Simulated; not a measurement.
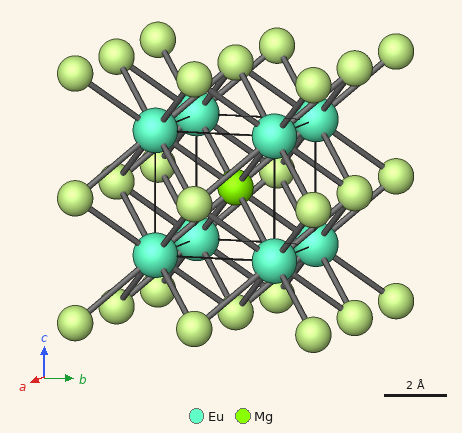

Crystal structure, ball-and-stick style, seen slightly off an axis. Thin lines show the conventional unit cell, with boundary atoms drawn in all their periodic places. Bonded atoms from the next cells complete the picture, in fainter colours.

EuMg, caesium chloride (CsCl, B2) type, space group Pm-3m (No. 221), a = 4.071 Å, b = 4.071 Å, c = 4.071 Å, α = 90.00°, β = 90.00°, γ = 90.00°. Origin of the cell: a structure type filled with these elements by a generator (whether the compound takes this form wasn't checked). Earlier steps of the study, as a rule a relaxation of our own, may have changed the cell and positions, so they can lie some per cent off the listed ones. A calculation with the program used it as input.

This one geometry was computed with an electronic-structure code (DFT, plane waves, PAW) at five levels of theory: PBE+U (U_eff = 3.00 eV on Eu f), PBE+U (U_eff = 1.00 eV on Eu f), PBE+U with spin-orbit coupling (U_eff = 6.00 eV on Eu f), PBE+U (U_eff = 6.00 eV on Eu f) and PBE+U (U_eff = 2.00 eV on Eu f).

How does the band gap change with the level of theory?

Answer. All levels give a metal.

Collect the results in a table.

Answer.
| level | cutoff (eV) | k-mesh of the run's cell | gap (eV) | pressure (GPa) | absolute moment (μB/atom) |
| --- | --- | --- | --- | --- | --- |
| PBE+U (U_eff = 3.00 eV on Eu f) | 420 | 8×8×4 | metal | -0.4 | 3.72 |
| PBE+U (U_eff = 1.00 eV on Eu f) | 420 | 8×8×4 | metal | -0.8 | 3.70 |
| PBE+U with spin-orbit coupling (U_eff = 6.00 eV on Eu f) | 420 | 8×8×4 | metal | -0.1 | 3.70 |
| PBE+U (U_eff = 6.00 eV on Eu f) | 420 | 8×8×4 | metal | 0.0 | 3.73 |
| PBE+U (U_eff = 2.00 eV on Eu f) | 420 | 8×8×4 | metal | -0.5 | 3.71 |

Gaps are taken on the k-mesh or band path of each run.

Time and hardware: 5 timed runs behind this (inputs of 4 atoms) needed 24 s to 4.6 min of wall time each (median 30 s), on 2 threads of Arm Neoverse V1. Of these: PBE+U single point (3 runs), 24 to 30 s each; PBE+U single point with spin-orbit coupling, 4.6 min. Launch command: `dft run input.yaml --threads 2 --pin off --max-ram 2662MiB --backend cpu --events-out ev --progress --plain --runs-dir out`. The times give a sense of scale, and aren't a controlled comparison. The hosts were shared, so the times are rough. The program was a development build.
